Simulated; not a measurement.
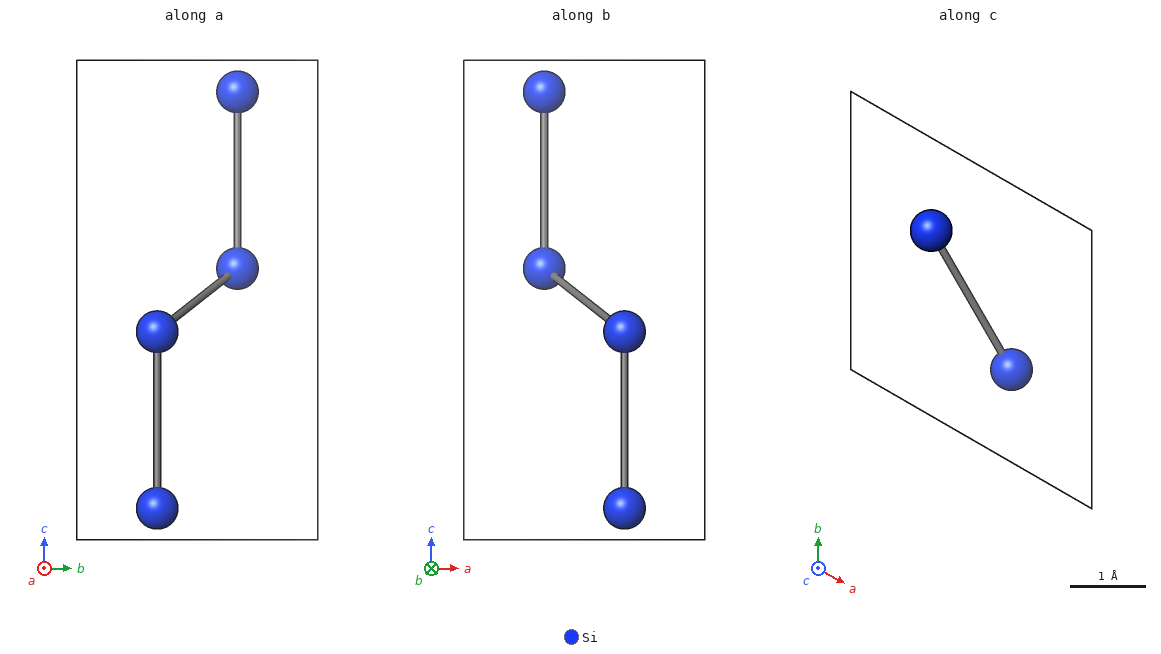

The crystal in a ball-and-stick representation, seen along the a axis, along the b axis and along the c axis. One conventional unit cell is framed, with atoms on its boundary repeated.

Lattice parameters: a = 3.717 Å, b = 3.717 Å, c = 6.409 Å, α = 90.00°, β = 90.00°, γ = 120.00°. Put a along x and b in the xy plane.

Give the structure in the form of a POSCAR file, with free fractional coordinates to two decimals.

Answer.
```
Si
1.0
     3.717    0.000    0.000
    -1.859    3.219    0.000
     0.000    0.000    6.409
Si
4
Direct
  0.3333 0.6667 0.57
  0.6667 0.3333 0.07
  0.3333 0.6667 0.93
  0.6667 0.3333 0.43
```

Starting structure: a structure type filled with this element by a generator (whether the element takes this form wasn't checked). Earlier steps of the study may have refined or changed the cell and positions. It went into a calculation with the program.

Cost: the run behind this (4 atoms in its input) took 16 s of wall time on one NVIDIA H100 GPU, with 2 threads of AMD EPYC 7R13 (Zen 3). The host was shared, and the program was a development build.
